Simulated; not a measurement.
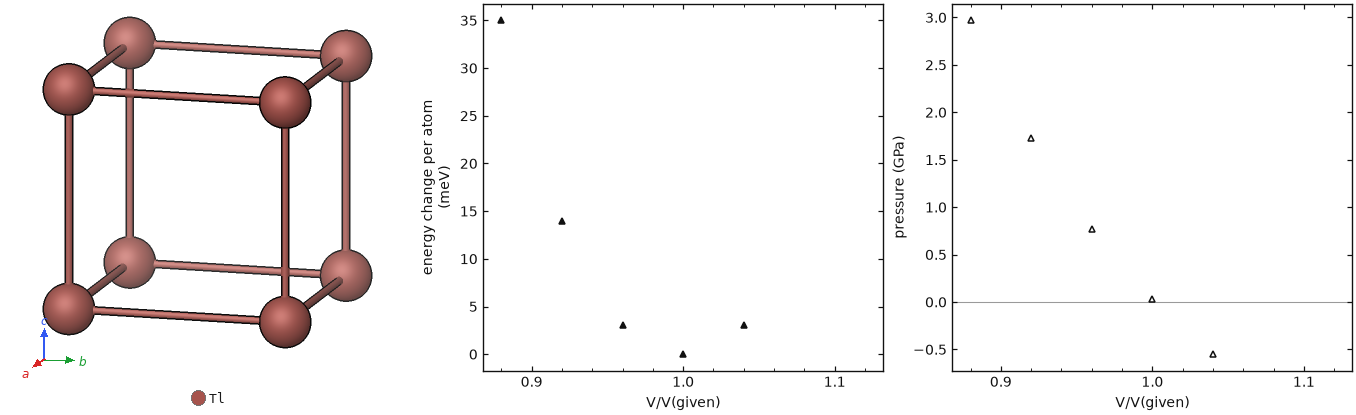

Plotted: energy change per atom and pressure against V/V(given) for Tl, space group Pm-3m (No. 221). The conventional cell is drawn beside the plot.

Cell as given: a = 3.336 Å, b = 3.336 Å, c = 3.336 Å, α = 90.00°, β = 90.00°, γ = 90.00°; 1 atom.

Method: plane-wave DFT, scalar-relativistic PAW made under PBE with cores redone for the functional, no dispersion; the given relaxed cell is scaled uniformly, energy at zero smearing counts from the unscaled cell, pressure at the given Fermi-Dirac smearing is positive in compression. Level: RPBE, no spin polarisation.

wave cutoff 420 eV; smearing width 0.1 eV; k mesh 11×11×11.

V(given) is 37.14 Å³/atom.

The points at V/V(given) 1.08 and 1.12 are left out of the plot. What values does the calculation give there?

```tsv
V/V(given)	energy change per atom (meV)	pressure (GPa)
1.08	10.77	-0.99
1.12	22.15	-1.34
```

Time and hardware: 7 timed runs behind this (RPBE equation of state) needed 0.65 to 0.87 s of wall time each (median 0.68 s), on 2 threads (processor not recorded). The program was a development build.
